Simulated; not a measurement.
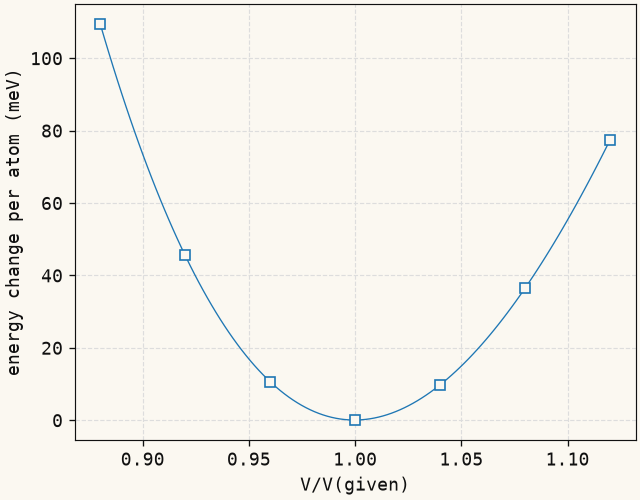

Plotted: energy change per atom against V/V(given).

Computed with an electronic-structure code: plane-wave DFT, scalar-relativistic PAW made under PBE with cores redone for the functional, no dispersion; the given relaxed cell is scaled uniformly, energy at zero smearing counts from the unscaled cell, pressure at the given Fermi-Dirac smearing is positive in compression. Level: r2SCAN, spin-polarised. The state reached is without moments.

Question: For which of these solids was it computed?
A. Ti, P6_3/mmc (No. 194), 17.3 Å³/atom
B. La, P6_3/mmc (No. 194), 37.4 Å³/atom
C. Nb, Fm-3m (No. 225), 18.7 Å³/atom

Answer: A, Ti: energy change per atom from 0 meV to 109 meV, V0 17.3 Å³/atom, B0 117 GPa. The others give: Nb, energy change per atom from 0 meV to 169 meV, V0 18.69 Å³/atom, B0 169 GPa; La, energy change per atom from 0.00 meV to 41.20 meV, V0 37.29 Å³/atom, B0 23.1 GPa.

Timing: 21 timed runs behind this (r2SCAN equation of state) took 5.9 to 70 s of wall time each (median 17 s), on 2 to 4 threads of Arm Neoverse V2 (where recorded). Some hosts were shared, so the times are rough. The program was a development build.
